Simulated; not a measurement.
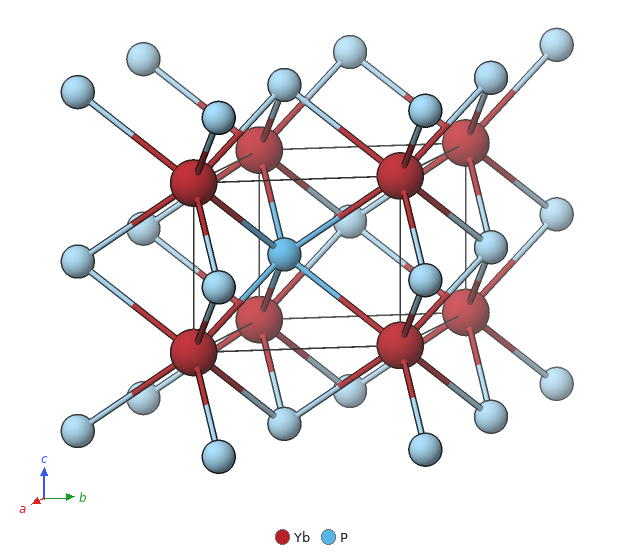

The crystal in a ball-and-stick representation, seen slightly off an axis. The conventional unit cell is drawn as a box. Atoms of adjacent cells appear where they bond to atoms in the box, in fainter colours.

YbP, tungsten carbide (WC) type, space group P-6m2 (No. 187), a = 4.068 Å, b = 4.068 Å, c = 3.309 Å, α = 90.00°, β = 90.00°, γ = 120.00°. Provenance: a structure type filled with these elements by a generator (whether the compound takes this form wasn't checked). Earlier steps of the study, as a rule a relaxation of our own, may have changed the cell and positions, so they can lie some per cent off the listed ones. The program was used for an electronic-structure calculation on it.

This one geometry was computed with an electronic-structure code (DFT, plane waves, PAW) at four levels of theory: LDA, r2SCAN, PBE with spin-orbit coupling and PBEsol.

**Which level gives the highest pressure at this volume, and what does that say about its equilibrium volume?**

Highest: r2SCAN (-0.8 GPa) and PBE with spin-orbit coupling (-0.5 GPa), which points to the largest equilibrium volume. Lowest, with the smallest volume: LDA (-5.1 GPa). Levels within 0.5 GPa of each other can't be told apart.

**How does the band gap change with the level of theory?**

All levels give a metal.

**Collect the results in a table.**

| level | cutoff (eV) | k-mesh of the run's cell | gap (eV) | pressure (GPa) | absolute moment (μB/atom) |
| --- | --- | --- | --- | --- | --- |
| LDA | 420 | 10×10×10 | metal | -5.1 | 0.15 |
| r2SCAN | 500 | 10×10×10 | metal | -0.8 | 0.21 |
| PBE with spin-orbit coupling | 420 | 10×10×10 | metal | -0.5 | 0.15 |
| PBEsol | 420 | 10×10×10 | metal | -3.0 | 0.16 |

Gaps are taken on the k-mesh, the band path or extra points of each run.

Wall time of the runs with 2 atoms in the input: PBEsol single point, 11 s; LDA single point, 12 s; r2SCAN single point, 65 s; PBE single point with spin-orbit coupling, 3.1 min. They ran on 2 threads of Arm Neoverse V2. Launch command: `dft run input.yaml --threads 2 --pin off --max-ram 2662MiB --backend cpu --events-out ev --progress --plain --runs-dir out`. This isn't a like-for-like benchmark. The hosts were shared, so the times are rough. The program was a development build.
